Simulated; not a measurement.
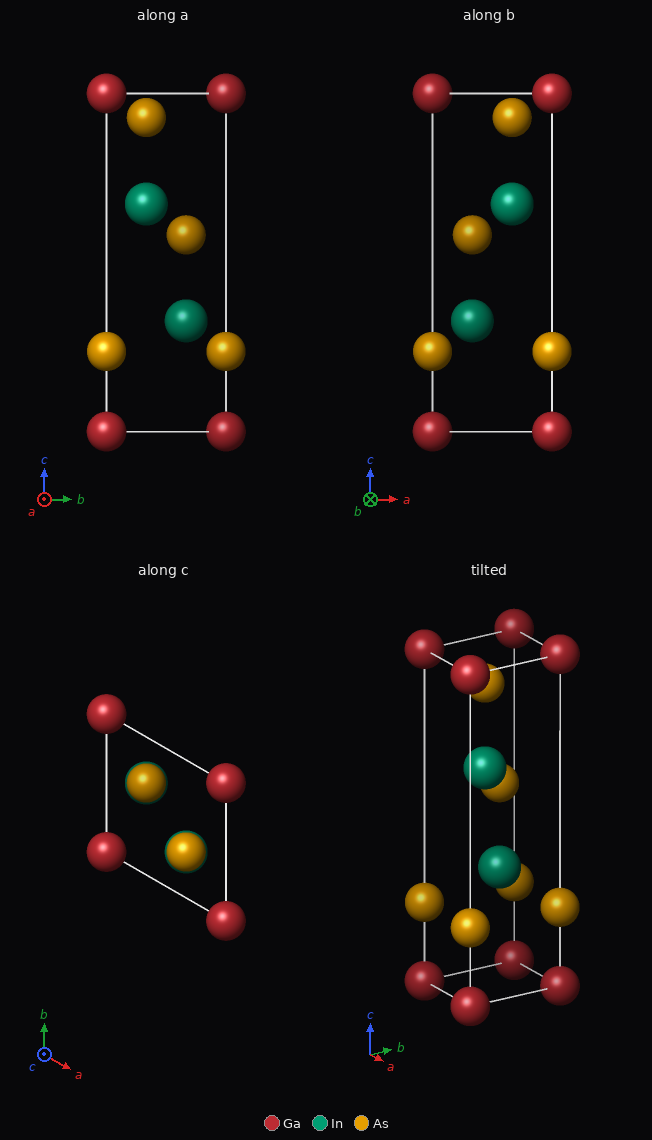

View along the a axis, along the b axis, along the c axis and slightly off an axis, drawn as a spheres-only model. Lines trace the edges of the conventional unit cell.

Lattice parameters: a = 4.2201 Å, b = 4.2201 Å, c = 10.3471 Å, α = 90.000°, β = 90.000°, γ = 120.000°.

Question: Express the structure as a CIF with its space group and independent sites, with free fractional coordinates to two decimals.

Answer:
```cif
data_structure
_symmetry_space_group_name_H-M 'P 3 m 1'
_symmetry_Int_Tables_number 156
_cell_length_a 4.2201
_cell_length_b 4.2201
_cell_length_c 10.3471
_cell_angle_alpha 90.000
_cell_angle_beta 90.000
_cell_angle_gamma 120.000
_cell_volume 159.59
loop_
_atom_site_label
_atom_site_type_symbol
_atom_site_symmetry_multiplicity
_atom_site_Wyckoff_symbol
_atom_site_fract_x
_atom_site_fract_y
_atom_site_fract_z
_atom_site_occupancy
Ga1 Ga 1 a 0.00 0.00 0.00 1
In1 In 1 c 0.6667 0.3333 0.67 1
In2 In 1 b 0.3333 0.6667 0.33 1
As1 As 1 c 0.6667 0.3333 0.93 1
As2 As 1 b 0.3333 0.6667 0.58 1
As3 As 1 a 0.00 0.00 0.24 1
```

Provenance: a structure type filled with these elements by a generator (whether the compound takes this form wasn't checked). Earlier steps of the study may have refined or changed the cell and positions. It was the input of a calculation with the program.

Run time: the run behind this (6 atoms in its input) needed 2.3 min of wall time on 4 threads of AMD EPYC (Zen 3), with a peak memory of 2.6 GiB. Launch command: `dft run input.yaml --threads 4 --pin off --max-ram 6451MiB --backend cpu --events-out ev --progress --plain --runs-dir out`. The host was shared with other jobs. The program was a development build.
